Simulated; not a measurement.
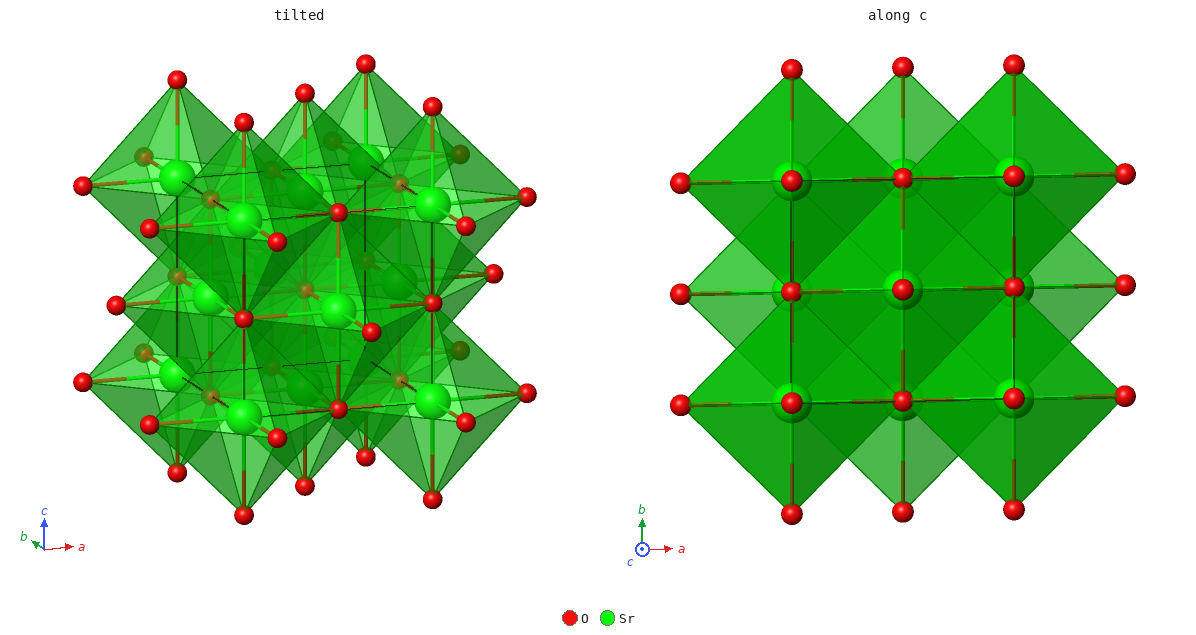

This polyhedral model is shown slightly off an axis and along the c axis. The drawn cell (a repeat of the simulation cell) is drawn as a box. Some neighbours outside the box are added.

SrO, a = 5.160 Å, b = 5.160 Å, c = 5.160 Å, α = 90.00°, β = 90.00°, γ = 88.82°. Strictly the space group is Immm (No. 71, within 0.01 Å). It is a distorted form of a face-centred cubic structure, space group Fm-3m (No. 225) within 0.25 Å: rock salt (NaCl type). It goes back to a structure type filled with these elements by a generator (whether the compound takes this form wasn't checked). The cell was then strained or its atoms displaced on purpose. It went into a calculation with the program.

This one geometry was computed with an electronic-structure code (DFT, plane waves, PAW) at three levels of theory: r2SCAN, HSE06 and PBE. It was relaxed with r2SCAN and then strained.

### Which level gives the highest pressure at this volume, and what does that say about its equilibrium volume?

Highest: PBE (1.8 GPa), which points to the largest equilibrium volume. Lowest, with the smallest volume: r2SCAN (0.0 GPa) and HSE06 (-0.3 GPa). Levels within 0.5 GPa of each other can't be told apart.

### How does the band gap change with the level of theory?

PBE: a gap of 3.29 eV, indirect; r2SCAN: a gap of 3.77 eV, indirect; HSE06: a gap of 4.77 eV, indirect.

### Collect the results in a table.

| level | cutoff (eV) | k-mesh of the run's cell | gap (eV) | pressure (GPa) |
| --- | --- | --- | --- | --- |
| r2SCAN | 500 | 8×8×8 | 3.77 | 0.0 |
| HSE06 | 420 | 6×6×6 | 4.77 | -0.3 |
| PBE | 420 | 8×8×8 | 3.29 | 1.8 |

Gaps are taken on the k-mesh, the band path or extra points of each run.

Wall time of the runs with 2 atoms in the input: PBE single point, 0.76 s; r2SCAN single point, 1.5 s; HSE06 single point, 14 s. They ran on 4 threads (processor not recorded). Launch command: `dft run input.yaml --threads 4 --pin off --max-ram 3686MiB --backend cpu --events-out ev --progress --plain --runs-dir out`. This isn't a like-for-like benchmark. The program was a development build.
